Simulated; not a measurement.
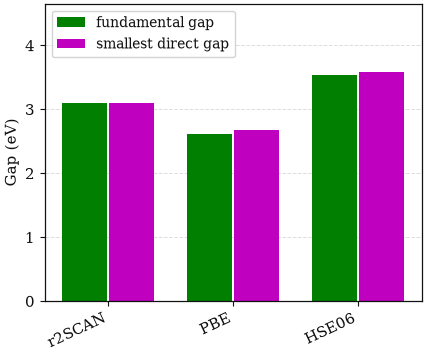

Gaps of CsH, space group R-3m, 2 atoms in the cell, CsCl type, epitaxial (111) strain +2.5%, at several levels of theory on one cell (plane waves and PAW; edges over the mesh and the special points).

How does the gap depend on the level, and does its kind change?

Answer. In rising order: PBE 2.61 eV, r2SCAN 3.10 eV and HSE06 3.54 eV. It is direct in r2SCAN and indirect in the others.

Wall times with 2 atoms in the input: PBE single point, 2.4 s; r2SCAN single point, 4.8 s; HSE06 single point, 35 s. They ran on 4 threads (processor not recorded). Each time covers all that its run computed. The program was a development build.
